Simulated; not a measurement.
**Ir: geometry relaxation**

The run: geometry relaxation of Ir (Pm-3m, 1 atom in the cell). Method and program: DFT PBE, scalar-relativistic, plane waves, PAW, no spin polarisation.

The structure was made by a generator, so it may or may not be a known phase.

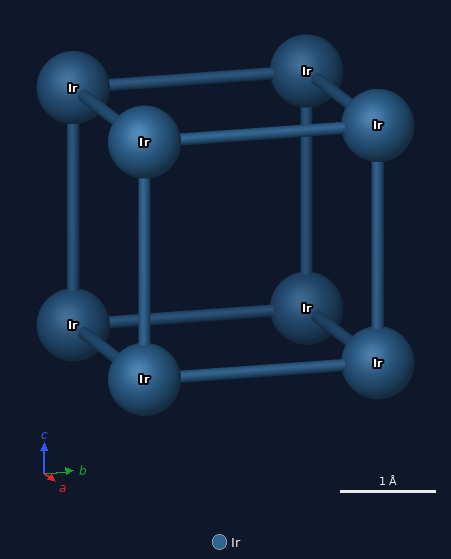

Fig. 1: The input geometry (ball-and-stick view of the cell of the calculation, seen slightly off an axis).

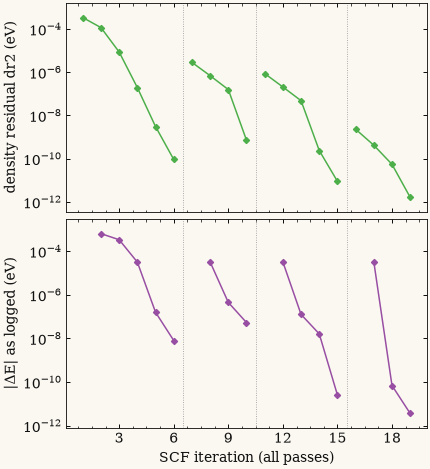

Fig. 2: Convergence of the self-consistent field: density residual dr2 and size of the energy change against the SCF iteration. The dotted lines part the SCF passes of the relaxation: geometry steps, rejected trials and re-solves on a re-selected basis. The passes take 6, 4, 5 and 4 iterations.

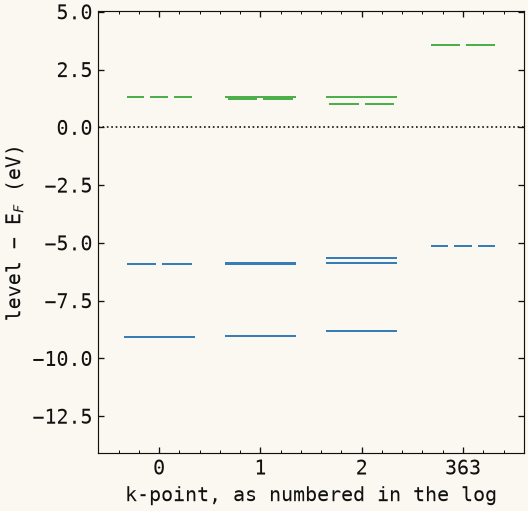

Fig. 3: Kohn–Sham levels near the Fermi level (dotted) at the few k-points that the log prints; levels within 0.02 eV of each other stand side by side. The system is metallic on the full mesh.

The input and output of the run follow.

Input file
```yaml
crystal:
  lattice:
    - [2.5682182837, 0.0, 0.0]
    - [0.0, 2.5682182837, 0.0]
    - [0.0, 0.0, 2.5682182837]
  atoms:
    - { symbol: Ir, position: [0.0, 0.0, 0.0] }
basis:
  ecutwfc: 420
kpoints:
  mp_grid: { grid: [22, 22, 22] }
hamiltonian:
  xc: pbe
scf:
  occupations: { method: gaussian, width: 0.1 }
output:
  forces: true
  stress: true
  eigenvalues: true
relax:
  adjacent_minimum: "off"
  f_tol: 0.01
  max_steps: 80
  cell: { stress_tol: 0.05 }
```

Run as:
```bash
dft run input.yaml --threads 1 --pin off --max-ram 2560MiB --backend cpu --events-out ev --progress --plain --runs-dir out
```

Log
```
Engine: dft, aarch64-unknown-linux-gnu
Pseudopotentials: kind: paw
Pseudopotential: Ir, paw, valence charge 17, recommended cutoff 420 eV (normal), Ir.paw
Functional definition: PBE
  parameter kappa = 0.804
  parameter beta = 0.06672455060314922
  exchange = pbe_x(kappa = kappa, mu = beta*pi^2/3)
  correlation = pbe_c(beta = beta)
Crystal: 1 atoms, lattice volume = 16.939 Å³
Basis set: ecut = 420 eV, 341 PW (Γ), exchange–correlation on 36×36×36 points (8 copies of the dense FFT grid, shifted against one another)
Bands: 13, of which v1, the nominal top of the filled ones, is band 9 counted from 1 (8 counted from 0)
Symmetry: 48 space group operations
Space group: Pm-3m (ITA 221), of the structure as read, at distance tolerance 2.6e-5 Å
k-points: 364 of 10648
Non-local potential: Ir, projectors of the file, l = 0: 3, l = 1: 2, l = 2: 2, l = 3: 1
PAW form: soft (Blöchl's): semilocal exchange-correlation on the pseudo side does not see the compensation charge
PAW one-centre angular grid: Ir, 590 points (default); XC on 64 Gauss nodes
Initial density: superposition of atomic densities (neutral atoms: chi_scale 0, normalization atom), corrected by the library's trained network
Initial wavefunctions: pseudopotential atomic-orbital guess
Functional: x = pbe(κ = 0.804, μ = 0.2195149727645171), c = pbe(β = 0.06672455060314922)
SCF iter   1: F=—  HF=-11934.306827 eV  |F-HF|=—  |Δ(HF+E_count)|=         —  Δρ=2.20e-3  dr2=3.39e-4  ethr=1.77e-3  ⟨swp⟩=5.0  Hψ=24679  notcnv=0
preconditioner: auto → none  [metal: Δε(μ)=0.008 eV  Ē_g=12.728 eV  σ=0.100 eV  W_gap=0.05  n_scr=6 (ndim 8)  ℏωp=27.1 eV  f_vac=0.000  D(μ)=1.74/eV (n_scr^D=26)  sad-step TF]
SCF iter   2: F=—  HF=-11934.307464 eV  |F-HF|=—  |Δ(HF+E_count)|=   6.37e-4  Δρ=1.25e-3  dr2=1.16e-4  ethr=1.99e-6  ⟨swp⟩=2.7  Hψ=10107  notcnv=0
SCF iter   3: F=—  HF=-11934.307800 eV  |F-HF|=—  |Δ(HF+E_count)|=   3.35e-4  Δρ=2.47e-4  dr2=8.59e-6  ethr=6.83e-7  ⟨swp⟩=2.0  Hψ=5936  notcnv=0
SCF iter   4: F=—  HF=-11934.307768 eV  |F-HF|=—  |Δ(HF+E_count)|=   3.15e-5  Δρ=5.58e-5  dr2=1.94e-7  ethr=5.06e-8  ⟨swp⟩=2.2  Hψ=6647  notcnv=0
iter 5 did not close the SCF: its close was put off for the readings that it lacked (scf_convergence_deferred on its scf_iter line)
SCF iter   5: F=-11934.307768 eV  HF=-11934.307768 eV  |F-HF|=7.19e-9  |Δ(HF+E_count)|=   1.58e-7  Δρ=8.14e-6  dr2=3.06e-9  ethr=1.14e-9  ⟨swp⟩=2.0  Hψ=6444  notcnv=0
SCF iter   6: F=-11934.307768 eV  HF=-11934.307768 eV  |F-HF|=6.91e-11  |Δ(HF+E_count)|=   8.02e-9  Δρ=1.35e-6  dr2=9.21e-11  ethr=1.80e-11  ⟨swp⟩=2.8  Hψ=15451  notcnv=0
SCF 1 converged in 6 iterations: F = -11934.307768 eV  dr2 = 9.21e-11
  greatest PAW one-centre occupation: 1.000 electrons in one spin orbital (limit 2), on the Ir atom at site 0 (counted from 0), in its partial waves of l = 0
relax step   1: F+E_penalty+E_count = -11934.30776818 eV  Δ(F+E_penalty+E_count) = +0.000e0 eV  max|allowed force component| = 0.000e0 eV/Å  Δτ_max = 0.0000 Å  P = +0.700 GPa  Ω = 16.939 Å³  (6 SCF iters, dr2 threshold 1.00e-7 eV, accepted)
Crystal: 1 atoms, lattice volume = 17.048 Å³
Initial density: handed on by an earlier stage of this run
Initial wavefunctions: those handed on with the density
iter 1 solved again at ethr=1.76e-8 eV; its pass at ethr=3.10e-3 eV (dr2=3.00e-6 eV) is discarded
SCF iter   1: F=—  HF=-11934.307695 eV  |F-HF|=—  |Δ(HF+E_count)|=         —  Δρ=1.74e-4  dr2=2.86e-6  ethr=1.76e-8  ⟨swp⟩=3.5  Hψ=33110  notcnv=0
preconditioner: auto → none  [metal: Δε(μ)=0.006 eV  Ē_g=12.662 eV  σ=0.100 eV  W_gap=0.03  n_scr=6 (ndim 8)  ℏωp=27.0 eV  f_vac=0.000  D(μ)=1.76/eV (n_scr^D=26)]
SCF iter   2: F=—  HF=-11934.307662 eV  |F-HF|=—  |Δ(HF+E_count)|=   3.21e-5  Δρ=8.30e-5  dr2=6.93e-7  ethr=1.68e-8  ⟨swp⟩=1.0  Hψ=4732  notcnv=0
SCF iter   3: F=—  HF=-11934.307663 eV  |F-HF|=—  |Δ(HF+E_count)|=   4.48e-7  Δρ=3.04e-5  dr2=1.58e-7  ethr=4.07e-9  ⟨swp⟩=2.4  Hψ=6344  notcnv=0
SCF iter   4: F=-11934.307663 eV  HF=-11934.307663 eV  |F-HF|=7.46e-11  |Δ(HF+E_count)|=   5.35e-8  Δρ=4.04e-6  dr2=7.18e-10  ethr=5.88e-10  ⟨swp⟩=4.0  Hψ=13987  notcnv=0
SCF 2 converged in 4 iterations: F = -11934.307663 eV  dr2 = 7.18e-10
relax step   2: F+E_penalty+E_count = -11934.30766285 eV  Δ(F+E_penalty+E_count) = +1.053e-4 eV  max|allowed force component| = 0.000e0 eV/Å  Δτ_max = 0.0000 Å  P = -0.861 GPa  Ω = 17.048 Å³  energy of the carried Pulay correction = -4.753e-5 eV  (4 SCF iters, dr2 threshold 1.00e-7 eV, rejected (line search))
Crystal: 1 atoms, lattice volume = 16.988 Å³
iter 1 solved again at ethr=5.11e-9 eV; its pass at ethr=3.10e-3 eV (dr2=8.70e-7 eV) is discarded
SCF iter   1: F=—  HF=-11934.307884 eV  |F-HF|=—  |Δ(HF+E_count)|=         —  Δρ=9.68e-5  dr2=8.71e-7  ethr=5.11e-9  ⟨swp⟩=3.5  Hψ=33119  notcnv=0
preconditioner: auto → none  [metal: Δε(μ)=0.007 eV  Ē_g=12.698 eV  σ=0.100 eV  W_gap=0.04  n_scr=6 (ndim 8)  ℏωp=27.0 eV  f_vac=0.000  D(μ)=1.75/eV (n_scr^D=26)]
SCF iter   2: F=—  HF=-11934.307851 eV  |F-HF|=—  |Δ(HF+E_count)|=   3.22e-5  Δρ=4.55e-5  dr2=2.08e-7  ethr=5.11e-9  ⟨swp⟩=1.0  Hψ=4732  notcnv=0
SCF iter   3: F=—  HF=-11934.307852 eV  |F-HF|=—  |Δ(HF+E_count)|=   1.26e-7  Δρ=1.69e-5  dr2=4.83e-8  ethr=1.22e-9  ⟨swp⟩=2.4  Hψ=6349  notcnv=0
SCF iter   4: F=—  HF=-11934.307852 eV  |F-HF|=—  |Δ(HF+E_count)|=   1.62e-8  Δρ=2.37e-6  dr2=2.39e-10  ethr=2.84e-10  ⟨swp⟩=2.3  Hψ=6715  notcnv=0
SCF iter   5: F=-11934.307852 eV  HF=-11934.307852 eV  |F-HF|=3.64e-12  |Δ(HF+E_count)|=  2.55e-11  Δρ=2.30e-7  dr2=8.96e-12  ethr=1.00e-12  ⟨swp⟩=4.0  Hψ=19977  notcnv=0
SCF 3 converged in 5 iterations: F = -11934.307852 eV  dr2 = 8.96e-12
relax step   3: F+E_penalty+E_count = -11934.30785153 eV  Δ(F+E_penalty+E_count) = -8.335e-5 eV  max|allowed force component| = 0.000e0 eV/Å  Δτ_max = 0.0000 Å  P = -0.005 GPa  Ω = 16.988 Å³  energy of the carried Pulay correction = -2.127e-5 eV  (5 SCF iters, accepted)
Initial wavefunctions: pseudopotential atomic-orbital guess (no wavefunctions were taken with the density)
iter 1 solved again at ethr=4.14e-9 eV; its pass at ethr=3.10e-3 eV (dr2=7.04e-7 eV) is discarded
SCF iter   1: F=—  HF=-11934.307905 eV  |F-HF|=—  |Δ(HF+E_count)|=         —  Δρ=9.03e-6  dr2=2.31e-9  ethr=4.14e-9  ⟨swp⟩=3.3  Hψ=38935  notcnv=0
SCF iter   2: F=—  HF=-11934.307873 eV  |F-HF|=—  |Δ(HF+E_count)|=   3.25e-5  Δρ=3.96e-6  dr2=4.19e-10  ethr=1.36e-11  ⟨swp⟩=2.0  Hψ=7806  notcnv=0
SCF iter   3: F=—  HF=-11934.307873 eV  |F-HF|=—  |Δ(HF+E_count)|=  6.91e-11  Δρ=7.51e-7  dr2=5.49e-11  ethr=2.47e-12  ⟨swp⟩=2.3  Hψ=7287  notcnv=0
SCF iter   4: F=-11934.307873 eV  HF=-11934.307873 eV  |F-HF|=0.00e0  |Δ(HF+E_count)|=  3.64e-12  Δρ=2.27e-7  dr2=1.63e-12  ethr=1.00e-12  ⟨swp⟩=5.2  Hψ=17733  notcnv=0
SCF 4 converged in 4 iterations: F = -11934.307873 eV  dr2 = 1.63e-12
relax step   4: F+E_penalty+E_count = -11934.30787276 eV  Δ(F+E_penalty+E_count) = -2.123e-5 eV  max|allowed force component| = 0.000e0 eV/Å  Δτ_max = 0.0000 Å  P = -0.007 GPa  Ω = 16.988 Å³  stress off target by 7.05e-3 GPa  SCF on the basis re-selected at this cell (its energy is not comparable with the rows above)  (4 SCF iters)
basis re-selected at this cell: Δ(F+E_penalty+E_count) = -2.123e-5 eV, ΔP = -0.002 GPa vs the last step (what re-selecting the basis moved, of the pressure what is left beyond the Pulay correction that the steps carried, after the strain that the cell walked since its last selection, with what the two solves' SCF thresholds leave and, on support functions, any second-order correction that the steps lacked; it is no measure of the basis error at this ecutwfc). This SCF's stress stands 7.05e-3 GPa from its target on what of the cell is left free (relax.cell.stress_tol is 5.00e-2 GPa) and its largest allowed force component is 0.00e0 eV/Å (relax.f_tol is 1.00e-2 eV/Å): within both
SCF converged after 4 iterations
Free energy (F): -11934.307873 eV
Harris-Foulkes:  -11934.307873 eV  (|F-HF|=0.00e0)
Internal energy: -11934.299131 eV  (E = F + TS)
E sigma→0 (E₀):  -11934.303502 eV
Entropy (-TS):   -0.008742 eV (-8.742 meV/atom)
Fermi energy:    20.280133 eV
--- Per-component energies (eV) ---
  E_band       = -162.603604
  E_kinetic    = 621.613917
  E_local      = -1358.781758  (includes V_loc(G=0)·N_el)
  E_nonlocal   = 74.439018
  E_hartree    = 515.507665
  E_xc         = -266.641317
  E_vxc        = -298.287806  (∫ρ·V_xc dr)
  E_paw        = -9223.866510  (= ΣΔE_a)
  E_vpaw       = -232.602374  (= ΣTr[D̂ρ^β])
  E_aug_tail   = 0.000066  (compensation charges beyond the density's cutoff)
  E_ewald      = -2296.570212
  E_smearing   = -0.008742  (= −TS)
  E_closure    = -0.000000  (closes the sum)
  Σ components = -11934.307873   (vs F -11934.307873, Δ=0.00e0)
--- Forces (eV/Å), atoms counted from 1 ---
  atom   1  Ir    -0.00000000    -0.00000000     0.00000000
  max |Σ_I F_I| component: 2.63e-31 eV/Å
--- Stress (GPa, compression-positive) ---
       -0.007050       0.000000       0.000000
       -0.000000      -0.007050       0.000000
        0.000000       0.000000      -0.007050
  P = ⅓ Tr σ = -0.0071 GPa (-0.071 kbar)
--- Band table (eV; the first three rows and the last of 364) ---
  k-point 0: bands = ["-71.8746", "-28.4104", "-28.4104", "-28.4104", "11.1990", "14.3582", "14.3582", "21.5779", "21.5779", "21.5779", "35.5999", "35.5999", "35.5999"]
  k-point 1: bands = ["-71.8736", "-28.4257", "-28.4092", "-28.4092", "11.2637", "14.3716", "14.4196", "21.5060", "21.5060", "21.5833", "35.1666", "35.7214", "35.7214"]
  k-point 2: bands = ["-71.8709", "-28.4701", "-28.4055", "-28.4055", "11.4512", "14.4108", "14.6058", "21.3018", "21.3018", "21.5992", "34.1363", "36.0720", "36.0720"]
  k-point 363: bands = ["-71.7381", "-28.9718", "-28.9718", "-28.9718", "15.1632", "15.1632", "15.1632", "23.8201", "23.8201", "29.3847", "30.9532", "30.9532", "30.9532"]
--- Relaxed structure (3 steps of the walk, 2 accepted, 1 SCFs on fresh bases) ---
  F+E_penalty+E_count = -11934.30787276 eV   max|allowed force component| = 0.000e0 eV/Å   (the final SCF, on the basis selected at the relaxed cell)
  cell:  # Å, volume = 16.9877 Å³
    - [2.570660898925049, 0.0, 0.0]
    - [0.0, 2.570660898925049, 0.0]
    - [0.0, 0.0, 2.570660898925049]
  atoms:
    - { symbol: Ir, position: [0.0, 0.0, 0.0] }
```

Trajectory as extended XYZ (Å, eV, eV/Å), 4 frames, from step=1 to step=4
```
1
Lattice="2.5682 0.0000 0.0000 0.0000 2.5682 0.0000 0.0000 0.0000 2.5682" Properties=species:S:1:pos:R:3:forces:R:3 step=1 energy=-11934.30777 pressure_GPa=0.70
Ir    0.0000    0.0000    0.0000    0.0000   0.0000   0.0000
1
Lattice="2.5737 0.0000 0.0000 0.0000 2.5737 0.0000 0.0000 0.0000 2.5737" Properties=species:S:1:pos:R:3:forces:R:3 step=2 energy=-11934.30766 pressure_GPa=-0.86 accepted=F
Ir    0.0000    0.0000    0.0000    0.0000   0.0000   0.0000
1
Lattice="2.5707 0.0000 0.0000 0.0000 2.5707 0.0000 0.0000 0.0000 2.5707" Properties=species:S:1:pos:R:3:forces:R:3 step=3 energy=-11934.30785 pressure_GPa=-0.00
Ir    0.0000    0.0000    0.0000    0.0000   0.0000   0.0000
1
Lattice="2.5707 0.0000 0.0000 0.0000 2.5707 0.0000 0.0000 0.0000 2.5707" Properties=species:S:1:pos:R:3:forces:R:3 step=4 energy=-11934.30787 pressure_GPa=-0.01
Ir    0.0000    0.0000    0.0000    0.0000   0.0000   0.0000
```

Results in brief

```json
{"quantity": "outcome", "value": "converged"}
{"quantity": "space group (tolerance 0.01 Å)", "value": "Pm-3m (221)"}
{"quantity": "electrons treated", "value": "17"}
{"quantity": "free energy", "value": "−11934.3079 eV"}
{"quantity": "Fermi energy", "value": "20.280 eV"}
{"quantity": "gap on the k-point mesh", "value": "none (metallic)"}
{"quantity": "pressure", "value": "−0.01 GPa"}
{"quantity": "final volume", "value": "16.99 Å³"}
{"quantity": "largest force (length of the vector) at the end", "value": "under 0.001 eV/Å"}
{"quantity": "final cell", "value": "a = 2.571 Å, b = 2.571 Å, c = 2.571 Å, α = 90.00°, β = 90.00°, γ = 90.00°"}
{"quantity": "hardware", "value": "1 thread of Arm Neoverse V2, 24 GiB of memory available, shared host"}
{"quantity": "wall time", "value": "16 s"}
{"quantity": "peak memory", "value": "0.36 GiB"}
```

Remarks

Spin–orbit coupling is left out, which matters for Ir.
